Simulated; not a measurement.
```yaml
crystal:
  lattice:
    - [4.48570, 0.00000, 0.00000]
    - [0.00000, 0.00000, -4.48570]
    - [0.00000, 4.48570, 0.00000]
  atoms:
    - { symbol: Ru, position: [0.50000, 0.50000, 0.00000] }
    - { symbol: Ru, position: [0.00000, 0.50000, 0.50000] }
    - { symbol: Ru, position: [0.00000, 0.00000, 0.00000] }
    - { symbol: Ru, position: [0.50000, 0.00000, 0.50000] }
    - { symbol: N, position: [0.25000, 0.75000, 0.25000] }
    - { symbol: N, position: [0.75000, 0.75000, 0.75000] }
    - { symbol: N, position: [0.75000, 0.25000, 0.25000] }
    - { symbol: N, position: [0.25000, 0.25000, 0.75000] }
```

Space group F-43m; computed pressure about 12 GPa in this cell; computed without spin polarisation.

All numbers below come from DFT, PBE, PAW with the program's default frozen-core files, scalar-relativistic.

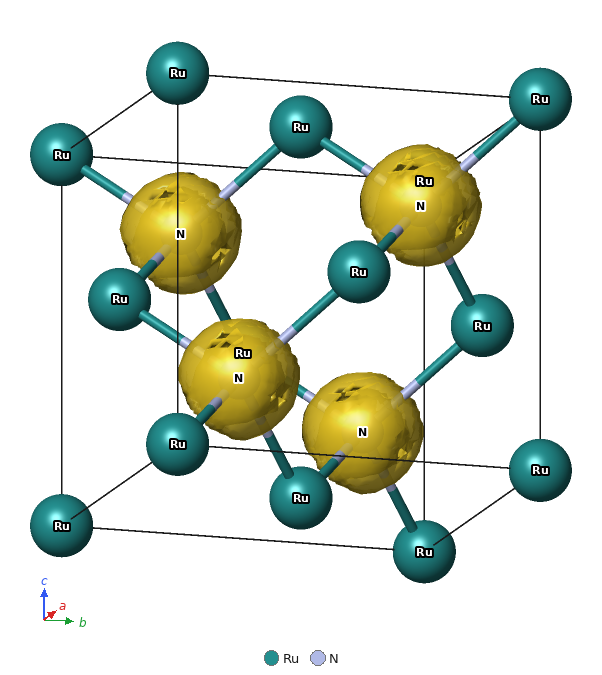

RuN. Isosurface of the electron localisation function at 0.75 (yellow), seen at an oblique angle. Core shells and regions of very low density are left out. Sticks mark near contacts.

In a PAW calculation such maps are meaningful between the atoms, not at the nuclei.

**What do the ELF domains correspond to?**

At this value the surface marks out four regions wrapped around N (the valence shell of each), counted in one cell of 8 atoms. Any copies at cell faces, edges or corners count once.

Values along the shortest contacts:
Ru–N (1.94 Å): the ELF peaks at about 0.85 in the valence shell of N, 0.6 Å from its nucleus, and is about 0.30 at the midpoint.

**Does the calculation make it a metal, or give it a gap?**

It has no gap at the Fermi level in this calculation; for some compounds with open d or f shells that is a failure of the functional, or of the magnetic order tried, and not a property.

The run behind this (2 atoms in its input) needed 6 s (wall time) on one thread of Arm Neoverse V1, with a peak memory of 0.35 GiB. Launch command: `dft run input.yaml --threads 1 --pin off --max-ram 2048MiB --backend cpu --events-out ev --progress --plain --runs-dir out`. The host was shared, and the program was a development build.
